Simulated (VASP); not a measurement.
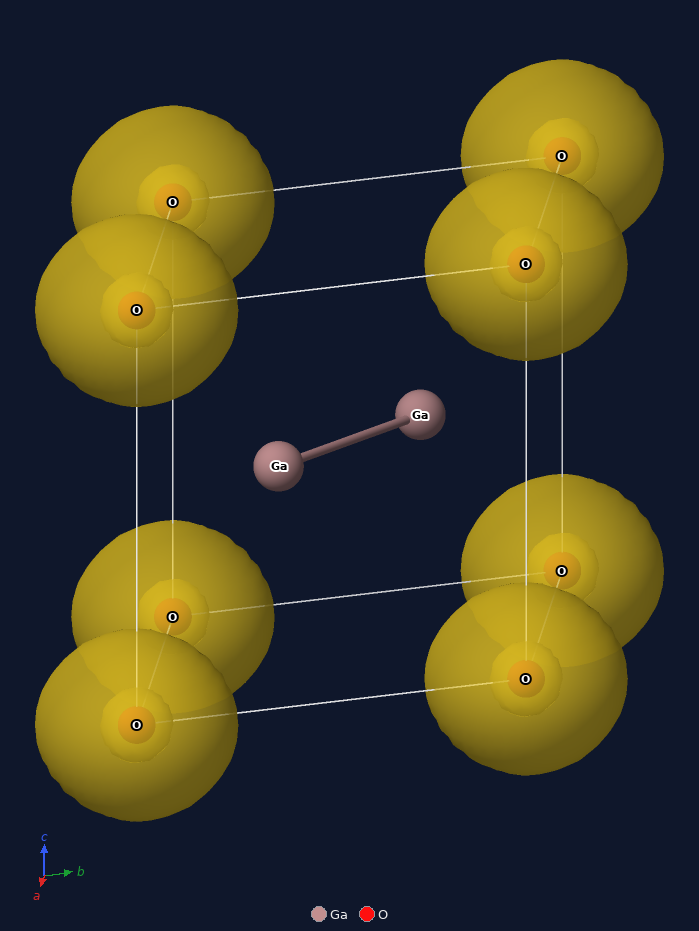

Ga$_{2}$O. Isosurface of the ELF at 0.7 (yellow), seen at an oblique angle. Only the valence region is drawn (cores and ρ < 0.01 e/Å³ removed). Sticks mark near contacts.

Space group P6/mmm; a cell that goes back to a database of computed crystals (as listed there, or changed since), not necessarily the ambient phase; a generated structure, not necessarily the stable one; computed pressure about 19 GPa in this cell.

Level of theory: Kohn-Sham DFT of a periodic cell, PBE, VASP PAW PBE potentials, recommended (VASP).

Question: Identify the bonds, lone pairs and shells in this picture.

Answer: The surface consists of one region wrapped around O (its valence shell), counted in one cell of 3 atoms. Any copies at cell faces, edges or corners count once. Along the contacts the grid gives the following. Ga–Ga (2.17 Å): the ELF is about 0.55 at the midpoint. Ga–O (2.86 Å): the ELF is about 0.15 at the midpoint; no shared electron pair shows on this line.

Cost: the PBE single point behind this (3 atoms in its input) took 18 s of wall time on one MPI rank of Intel Xeon 6975P-C (Granite Rapids). Launch command: `mpirun -np 1 vasp_std > vasp.out`. The host was shared with other jobs, which can slow a run.
